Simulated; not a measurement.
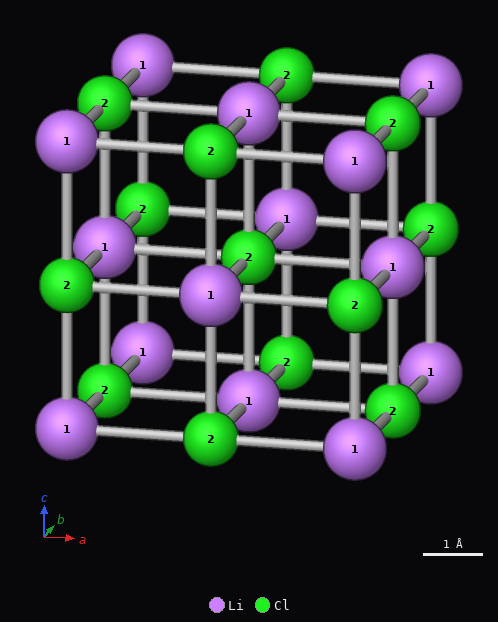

Figure 1. The input geometry (ball-and-stick view of the cell 4 times as large as that of the calculation, set on its symmetry axes, seen slightly off an axis; atoms are numbered from 1 in the order of the input). An atom can appear more than once, as a periodic image.

# Band-structure calculation of LiCl

- system: LiCl (Fm-3m, 2 atoms in the cell)
- method: DFT, r2SCAN, plane waves, PAW, no spin polarisation

The structure was built on a prototype by a generator. The geometry comes from this level: r2SCAN. Figures and captions count atoms from 1; the log counts them from 0 in places.

### Log
```
scf.n_extra_bands = 4 over 5 filled bands (N_el = 10.0): the run solves 9 bands
Engine: dft, aarch64-unknown-linux-gnu
Pseudopotentials: kind: paw
Pseudopotential: Li, paw, valence charge 3, recommended cutoff 500 eV (meta_gga), Li.paw
Pseudopotential: Cl, paw, valence charge 7, recommended cutoff 500 eV (meta_gga), Cl.paw
Functional definition: r2SCAN
  parameter k0 = 0.174
  parameter k1 = 0.065
  parameter a1 = 4.9479
  exchange = r2scan_x(k0 = k0, k1 = k1, a1 = a1)
  correlation = r2scan_c
Crystal: 2 atoms, lattice volume = 33.399 Å³
Basis set: ecut = 500 eV, 869 PW (Γ), exchange–correlation on 108×108×108 points (64 copies of the dense FFT grid, shifted against one another)
Bands: 9, of which v1, the nominal top of the filled ones, is band 5 counted from 1 (4 counted from 0)
Symmetry: 48 space group operations
Space group: Fm-3m (ITA 225), of the structure as read, at distance tolerance 3.2e-5 Å
k-points: 29 of 512
Non-local potential: Li, projectors of the file, l = 0: 3, l = 1: 2, l = 2: 1
Non-local potential: Cl, projectors of the file, l = 0: 2, l = 1: 2, l = 2: 2
PAW form: soft (Blöchl's): semilocal exchange-correlation on the pseudo side does not see the compensation charge
PAW frozen core: Cl, regenerated for the run's functional (the file was generated under x = pbe(κ = 0.804, μ = 0.2195149727645171), c = pbe(β = 0.06672455060314922))
PAW one-centre angular grid: Li, 302 points (default); XC on 327 of its mesh's 2665 points in the sphere
PAW one-centre angular grid: Cl, 302 points (default); XC on 160 Gauss nodes
Initial density: superposition of atomic densities (neutral atoms: chi_scale 0, normalization atom), corrected by the library's trained network
Initial wavefunctions: pseudopotential atomic-orbital guess
Functional: x = r2scan, c = r2scan; τ floored in thin density (d = 2e-4 eV/Å³)
SCF iter   1: F=—  HF=-1292.771963 eV  |F-HF|=—  |Δ(HF+E_count)|=         —  Δρ=4.36e-3  dr2=3.01e-3  dr2_τ=2.22e-3  ethr=1.77e-3  ⟨swp⟩=5.8  Hψ=1707  notcnv=0  defer=44
preconditioner: auto → none  [insulator: Δε(μ)=7.260 eV  Ē_g=15.218 eV  n_scr=8 (ndim 8)  ℏωp=18.2 eV  f_vac=0.000  ε∞_Penn≈2.4]
SCF iter   2: F=—  HF=-1292.793072 eV  |F-HF|=—  |Δ(HF+E_count)|=   2.11e-2  Δρ=2.07e-3  dr2=7.12e-4  dr2_τ=3.30e-5  ethr=3.01e-5  ⟨swp⟩=2.3  Hψ=690  notcnv=0  defer=46
SCF iter   3: F=—  HF=-1292.793157 eV  |F-HF|=—  |Δ(HF+E_count)|=   8.48e-5  Δρ=5.13e-4  dr2=6.62e-5  dr2_τ=1.67e-5  ethr=7.12e-6  ⟨swp⟩=3.0  Hψ=443  notcnv=0  defer=53
SCF iter   4: F=—  HF=-1292.793145 eV  |F-HF|=—  |Δ(HF+E_count)|=   1.17e-5  Δρ=4.17e-5  dr2=7.40e-7  dr2_τ=5.15e-8  ethr=6.62e-7  ⟨swp⟩=2.4  Hψ=354  notcnv=0  defer=4
iter 5 did not close the SCF: its close was put off for the readings that it lacked (scf_convergence_deferred on its scf_iter line)
SCF iter   5: F=-1292.793146 eV  HF=-1292.793146 eV  |F-HF|=1.45e-8  |Δ(HF+E_count)|=   7.70e-7  Δρ=9.03e-6  dr2=5.63e-9  dr2_τ=2.21e-9  ethr=7.40e-9  ⟨swp⟩=2.0  Hψ=377  notcnv=0  defer=30
SCF iter   6: F=-1292.793146 eV  HF=-1292.793146 eV  |F-HF|=2.95e-10  |Δ(HF+E_count)|=   1.58e-8  Δρ=1.21e-6  dr2=6.73e-10  dr2_τ=7.44e-11  ethr=5.63e-11  ⟨swp⟩=4.0  Hψ=1376  notcnv=0
SCF 1 converged in 6 iterations: F = -1292.793146 eV  dr2 = 6.73e-10
  greatest PAW one-centre occupation: 0.999 electrons in one spin orbital (limit 2), on the Li atom at site 0 (counted from 0), in its partial waves of l = 0
NSCF: frozen V_eff on 7 k-points
SCF converged after 6 iterations
Free energy (F): -1292.793146 eV
Harris-Foulkes:  -1292.793146 eV  (|F-HF|=2.95e-10)
Internal energy: -1292.793146 eV  (E = F + TS)
E sigma→0 (E₀):  -1292.793146 eV
Fermi energy:    1.415905 eV
--- Per-component energies (eV) ---
  E_band       = -109.979088
  E_kinetic    = 183.678381
  E_local      = -322.406980  (includes V_loc(G=0)·N_el)
  E_nonlocal   = -4.963925
  E_hartree    = 93.999940
  E_xc         = -115.521425
  E_vxc        = -150.937066  (∫ρ·V_xc dr)
  E_paw        = -688.458712  (= ΣΔE_a)
  E_vpaw       = -11.380725  (= ΣTr[D̂ρ^β])
  E_aug_tail   = -0.000078  (compensation charges beyond the density's cutoff)
  E_vtau       = 8.031731  (kinetic-family band-sum trace: ∫τ·v_τ [+ j·A + Jᵃ·Aᵃ] dr)
  E_ewald      = -438.983940
  E_core_change = -0.136407  (= ΣΔE_core)
  E_smearing   = -0.000000  (= −TS)
  E_closure    = -0.000000  (closes the sum)
  Σ components = -1292.793146   (vs F -1292.793146, Δ=0.00e0)
--- Forces (eV/Å), atoms counted from 1 ---
  atom   1  Li    -0.00000000     0.00000000     0.00000000
  atom   2  Cl     0.00000000    -0.00000000    -0.00000000
  max |Σ_I F_I| component: 7.09e-30 eV/Å
--- Stress (GPa, compression-positive) ---
        0.008641       0.000000       0.000000
       -0.000000       0.008641       0.000000
       -0.000000      -0.000000       0.008641
  P = ⅓ Tr σ = 0.0086 GPa (0.086 kbar)
--- Band table (eV; the first three rows and the last of 29) ---
  k-point 0: bands = ["-43.2974", "-12.6068", "1.4159", "1.4159", "1.4159", "8.7070", "13.9280", "13.9280", "13.9280"]
  k-point 1: bands = ["-43.2970", "-12.5267", "0.8836", "1.3713", "1.3713", "9.1701", "13.2421", "13.9272", "13.9272"]
  k-point 2: bands = ["-43.2960", "-12.3228", "-0.2020", "1.2692", "1.2692", "9.5294", "12.8788", "12.8788", "13.2543"]
  k-point 28: bands = ["-43.2937", "-11.7545", "-0.7654", "-0.7654", "0.3146", "11.7568", "12.4838", "12.6392", "12.6392"]
```

### File bands.tsv
```
# k_distance	band_0	band_1	band_2	band_3	band_4	band_5	band_6	band_7	band_8
# fermi_ev = 1.415905
# lock_threshold_ev = 1e-6
# [0, 0, 0] at k_distance = 0.000000
# [0.5, 0, 0.5] at k_distance = 1.229087
# [0.625, 0.25, 0.625] at k_distance = 1.663635
# [0.375, 0.375, 0.75] at k_distance = 2.416295
# [0.5, 0.5, 0.5] at k_distance = 3.168954
# [0.5, 0.25, 0.75] at k_distance = 4.038050
# [-0.072917, 0, 0.072917] at k_distance = 5.354207
# levels_relative_to = fermi_ev
# free_energy_ev = -1292.793146
# largest_residual_norms_ev = 4.729e-4 9.498e-4 1.081e-3 9.725e-4 1.488e-3 8.552e-4 1.424e-3 9.693e-4 1.534e-3
0.000000	-44.713281	-14.022697	0.000000	0.000000	0.000000	7.291134	12.512095	12.512095	12.512095
1.229087	-44.709635	-13.161911	-2.976696	-1.140380	-1.140380	8.624111	8.853064	13.674709	15.491165
1.663635	-44.709690	-13.191265	-2.551359	-1.837239	-0.861131	8.807905	10.690050	12.437415	12.678713
2.416295	-44.709690	-13.191265	-2.551359	-1.837239	-0.861131	8.807905	10.690050	12.437415	12.678713
3.168954	-44.710475	-13.419242	-2.906091	-0.279315	-0.279315	7.541399	10.253496	10.253496	14.250337
4.038050	-44.709612	-13.170429	-2.181302	-2.181302	-1.101352	10.340866	11.067940	11.223337	11.223337
5.354207	-44.712905	-13.949527	-0.438807	-0.139007	0.000710	7.743484	11.817856	12.504710	12.729272
```

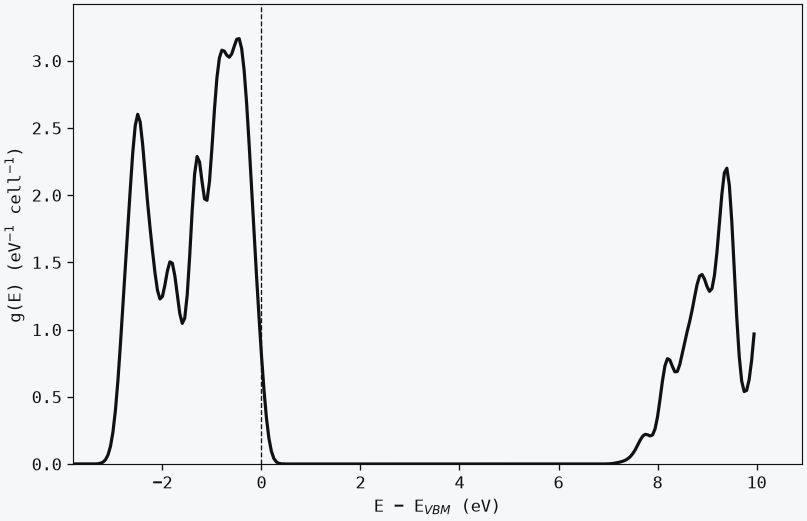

Figure 2. Density of states (the curve is built from the levels of the k mesh with Gaussians 0.3 eV wide, which also blur the band edges), with energies from the valence-band top. There is a gap of 7.29 eV on the k-point mesh. Small ripples come from the finite k-point mesh.

The run was set up as follows.

### Input
```yaml
crystal:
  lattice:
    - [0.0, 2.5560369889, 2.5560369889]
    - [2.5560369889, 0.0, 2.5560369889]
    - [2.5560369889, 2.5560369889, 0.0]
  atoms:
    - { symbol: Li, position: [0.0, 0.0, 0.0] }
    - { symbol: Cl, position: [0.5, 0.5, 0.5] }
kpoints:
  mp_grid: { grid: [8, 8, 8] }
  band_path:
    path:
      - [0.0, 0.0, 0.0]
      - [0.5, 0.0, 0.5]
      - [0.625, 0.25, 0.625]
      - [0.375, 0.375, 0.75]
      - [0.5, 0.5, 0.5]
      - [0.5, 0.25, 0.75]
      - [-0.072917, 0.0, 0.072917]
    npoints: 1
hamiltonian:
  xc: r2scan
scf:
  occupations: { method: fixed }
  n_extra_bands: 4
output:
  forces: true
  stress: true
  eigenvalues: true
```

Launch command:
```bash
dft run input.yaml --threads 2 --pin off --max-ram 2211MiB --backend cpu --events-out ev --progress --plain --runs-dir out
```

### Summary

```csv
quantity,value
outcome,converged
space group (tolerance 0.01 Å),Fm-3m (225)
electrons treated,10
free energy,−1292.7931 eV
Fermi energy,1.416 eV
gap on the k-point mesh,7.29 eV
pressure,0.01 GPa
largest force (length of the vector),under 0.001 eV/Å
hardware,"2 threads of Arm Neoverse V1, 24 GiB of memory available, shared host"
wall time,1.6 s (CPU time 2.8 s)
peak memory,0.35 GiB
```
